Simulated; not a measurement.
As (P6_3/mmc, No. 194): the geometry relaxed with DFT, BLYP, plane waves (420 eV) with PAW, scalar-relativistic; the starting structure was generated, so it need not be a known form of this composition.

```yaml
crystal:
  lattice:
    - [2.97850, 0.00000, 0.00000]
    - [-1.48925, 2.57945, 0.00000]
    - [0.00000, 0.00000, 11.28474]
  atoms:
    - { symbol: As, position: [0.00000, 0.00000, 0.00000] }
    - { symbol: As, position: [0.00000, 0.00000, 0.50000] }
    - { symbol: As, position: [0.33333, 0.66667, 0.25000] }
    - { symbol: As, position: [0.66667, 0.33333, 0.75000] }
```

What will a Z-contrast image along [101] show? Simulation: incoherent imaging, intensity Z^1.8 per atom, probe width 0.50 Å, thin sample. Shot noise and a slight drift were added.

The columns repeat on a centred rectangular net of 2.88 × 5.16 Å (plane group c2mm). All columns are alike (As). The shortest distance between visible columns is 0.86 Å in projection. Along the beam the structure repeats every 11.67 Å (by the cell; the image doesn't show it).

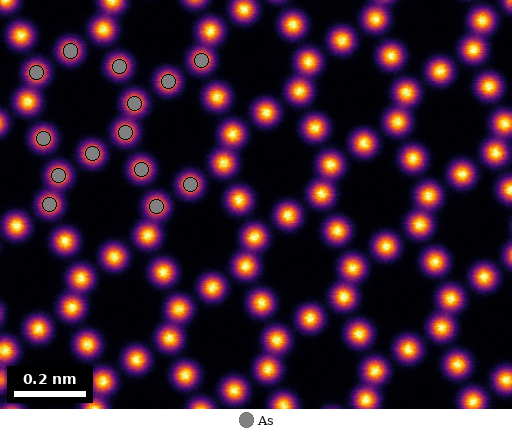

The simulated image, with the columns of the model marked in one corner.

The BLYP relaxation behind this (4 atoms in its input) took 66 s of wall time on 2 threads of Arm Neoverse V1. The host was shared, and the program was a development build.
